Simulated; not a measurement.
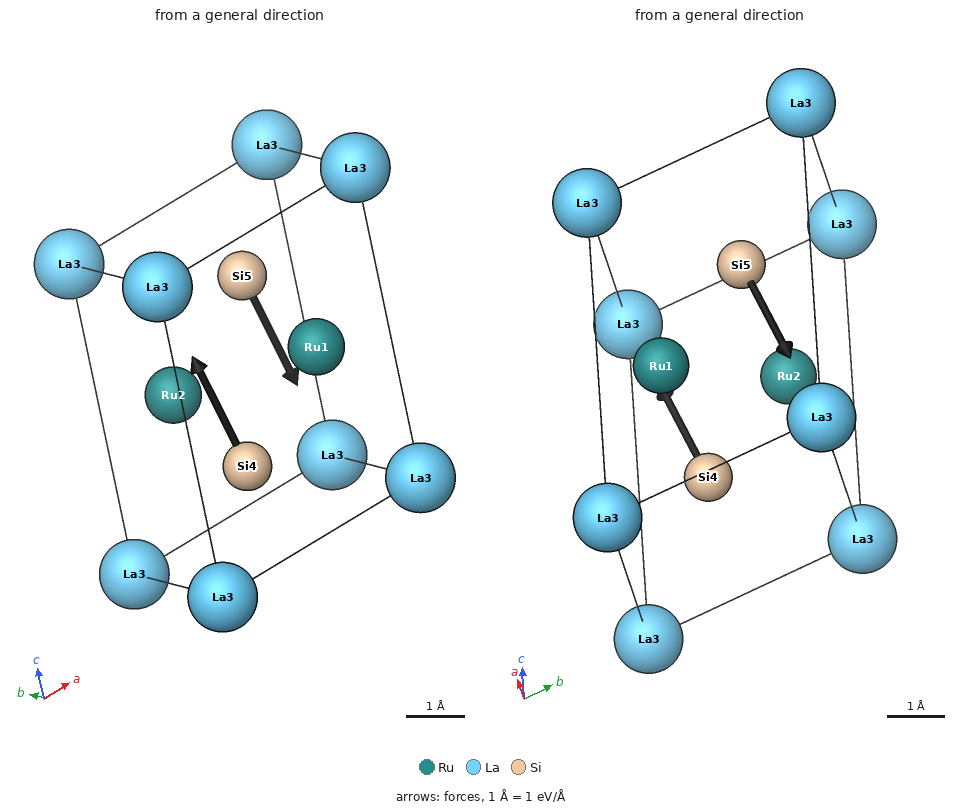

Structure drawing (spheres-only), viewed from two general directions. One simulation cell is outlined, and atoms on its boundary appear in each equivalent place. The arrows are the computed forces on the atoms.

System: LaSi2Ru2. Method used: DFT, PAW plane waves, r2SCAN. It ran with wavefunction cutoff 500 eV, a 9×9×9 mesh of k-points, Fermi-Dirac smearing of 0.1 eV, no spin polarisation.

**Are the atoms in equilibrium?**

No. The atoms still feel forces of up to about 1.8 eV/Å, far above a usual threshold of 0.01 to 0.03 eV/Å.

**On which atom is the force largest?**

Si4 and Si5, about 1.8 eV/Å.

This is a generated cell, made by putting these elements into a known structure type (the compound may or may not exist in this form), not relaxed. It was run through an electronic-structure code as a DFT input.

Time and hardware: the run behind this (5 atoms in its input) needed 71 s on one thread (processor not recorded). The program was a development build.
